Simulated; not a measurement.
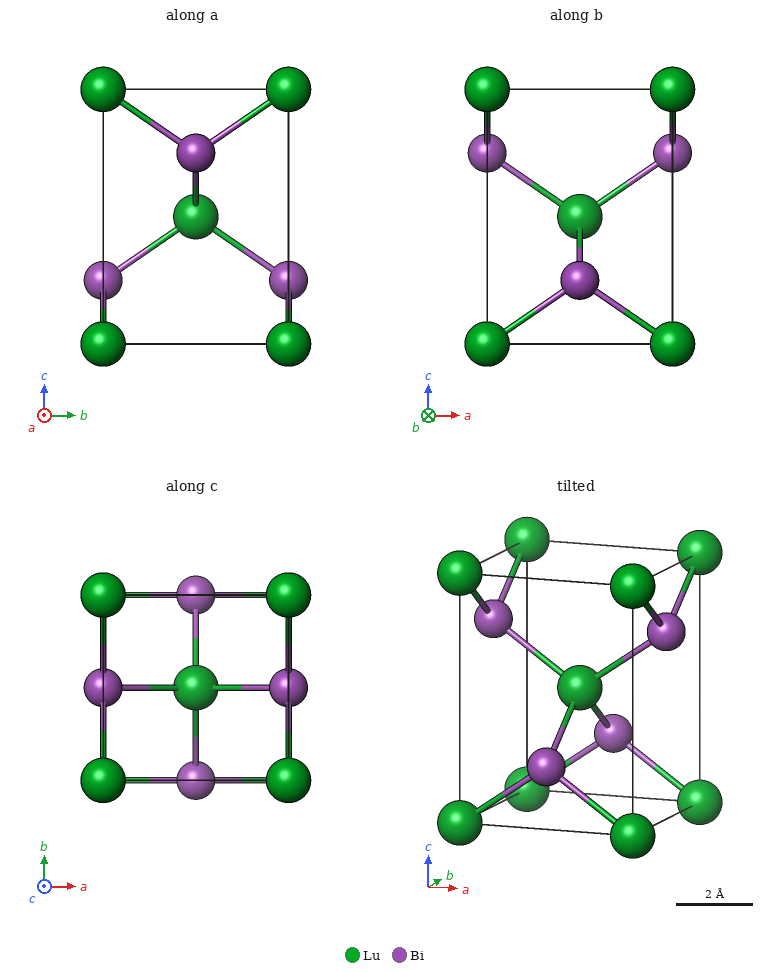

Structure drawing (ball-and-stick), viewed along the a axis, along the b axis, along the c axis and slightly off an axis. Lines trace the edges of the conventional unit cell.

Lattice parameters: a = 4.897 Å, b = 4.897 Å, c = 6.725 Å, α = 90.00°, β = 90.00°, γ = 90.00°. Put a along x and b in the xy plane.

Question: Transcribe the picture into a POSCAR file.

Answer:
```
Lu Bi
1.0
     4.897    0.000    0.000
     0.000    4.897    0.000
     0.000    0.000    6.725
Lu Bi
2 2
Direct
  0.0000 0.0000 0.0000
  0.5000 0.5000 0.5000
  0.5000 0.0000 0.2500
  0.0000 0.5000 0.7500
```

Provenance: a structure type filled with these elements by a generator (whether the compound takes this form wasn't checked). The cell was then strained or its atoms displaced on purpose. It went into a calculation with the program.

The HSE06 single point behind this (2 atoms in its input) took 29 s on 4 threads (processor not recorded). The program was a development build.
